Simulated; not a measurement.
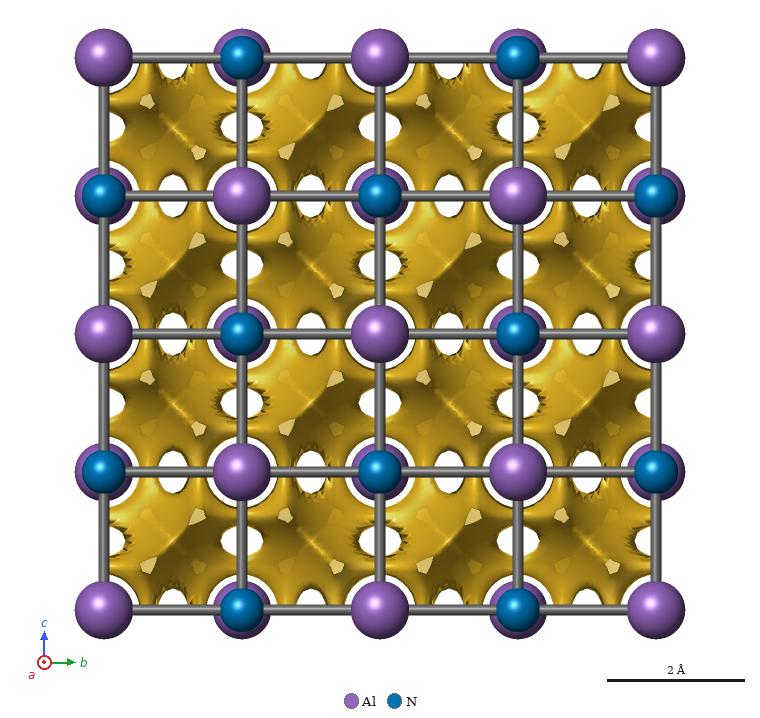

The yellow surface encloses the points that the centre of a probe sphere of radius 0.10 Å can occupy in AlN (Fm-3m, No. 225), computed on a grid of about 0.11 Å (2×2×2 cells shown, view along the a axis; pale faces close the region where the box cuts it).

The atoms' radii are Shannon crystal radii (six-coordinate where tabulated): Al 0.68 Å, N 1.32 Å.

Origin of the cell: the end point of a relaxation with the program, DFT, r2SCAN+rVV10, plane waves, PAW.

```
Al N
1.0
     4.03314    0.00000    0.00000
     0.00000    4.03314    0.00000
     0.00000    0.00000    4.03314
Al N
4 4
Direct
  0.00000 0.50000 0.50000
  0.00000 0.00000 0.00000
  0.50000 0.50000 0.00000
  0.50000 0.00000 0.50000
  0.00000 0.00000 0.50000
  0.00000 0.50000 0.00000
  0.50000 0.00000 0.00000
  0.50000 0.50000 0.50000
```

> Is the space open to the probe made of pockets or channels?

Where they connect, they form a three-dimensional network.

> What share of the cell can the probe's centre reach?

About 17 % of the volume (11 Å³ of 65.6 Å³).

> Give the largest included and the largest free sphere.

The largest sphere that fits anywhere has a diameter of 0.85 Å; the largest that can travel through the crystal, about 0.4 Å.

> How does the connectivity change as the probe shrinks?

Below a radius of about 0.21 Å the space forms a three-dimensional network. These are grid estimates, good to about 0.05 Å.

Timing: the r2SCAN+rVV10 relaxation behind this (8 atoms in its input) took 13 s of wall time on 2 threads of AMD EPYC 7R13 (Zen 3), with a peak memory of 0.73 GiB. The command was `dft run input.yaml --threads 2 --pin off --max-ram 29491MiB --backend cpu --events-out ev --progress --plain --runs-dir out`. The host was shared, and the program was a development build.
